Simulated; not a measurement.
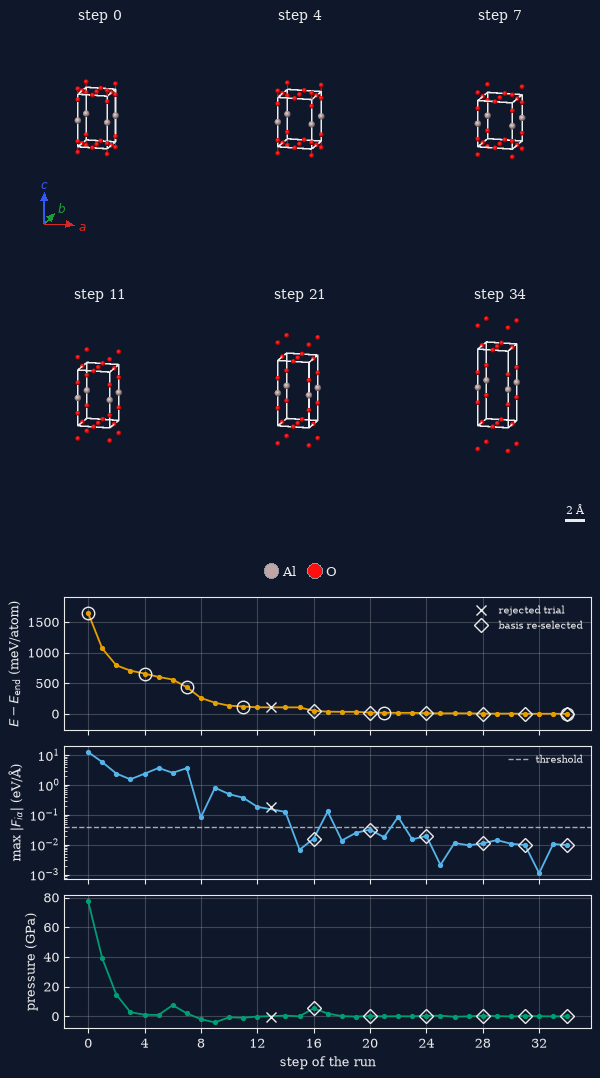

Frames of a relaxation of solid AlO₅ (a generated structure, set up in P4/mmm) (coarse preliminary run), marked on the history of the run. The picture is a ball-and-stick view of the cell of the calculation, seen slightly off an axis.

Computed with an electronic-structure code, DFT PBE, scalar-relativistic, plane waves, PAW. Set-up: plane-wave cutoff 420 eV; k-point mesh 6 × 6 × 4; occupations gaussian; smearing width 0.1 eV; no spin polarisation; cell and atoms relaxed; force threshold 0.04 eV/Å; at most 70 steps.

What happens along the run?

The energy falls by 1651 meV per atom in 27 accepted moves (34 points after the start). The largest force component goes from 13 to 0.0097 eV/Å. Pressure: 77.50 GPa at the start and 0.07 GPa at the end. The line search rejected the trial step at point 13 of the run, counted from 0. The SCF was repeated 6 times at an unchanged geometry on a basis and grid sized afresh for the cell, which shifted the energy by 55.1 meV per atom at most. The largest moves relative to the cell, 1.70 Å, are those of O atoms. Al stays in place. Cell: a = b 3.271 → 3.371 Å (+3.1 %), c 5.806 → 8.461 Å (+45.7 %). Volume +54.8 %. Near-neighbour distances that change, for instance: O–O 1.198 → 5.143 Å, O–O 1.742 → 3.075 Å, Al–O 2.304 → 1.659 Å. Near contacts open: O–O (1.20 → 5.14 Å). The space group stays P4/mmm (No. 123). Energy changes below include the shifts from bases selected anew. From step 0 to 4: O atoms move most (0.16 Å), volume +24.8 %, energy −992 meV per atom. From step 4 to 7: O atoms move most (0.20 Å), volume −2.8 %, energy −222 meV per atom. From step 7 to 11: O atoms move most (0.35 Å), volume +3.1 %, energy −317 meV per atom. From step 11 to 21: O atoms move most (0.31 Å), volume +11.5 %, energy −102 meV per atom. From step 21 to 34: O atoms move most (0.29 Å), volume +10.9 %, energy −17.9 meV per atom.

Limits of the set-up: an odd number of electrons was run without spin polarisation, which fails if the electron would localise.

Timing: the PBE cell relaxation behind this (6 atoms in its input) needed 6.2 min of wall time on one thread of Intel Xeon at 2.5 GHz (Skylake/Cascade Lake), with a peak memory of 0.39 GiB. The command was `dft run input.yaml --threads 1 --pin off --max-ram 2560MiB --backend cpu --events-out ev --progress --plain --runs-dir out`. The host was shared, and the program was a development build.
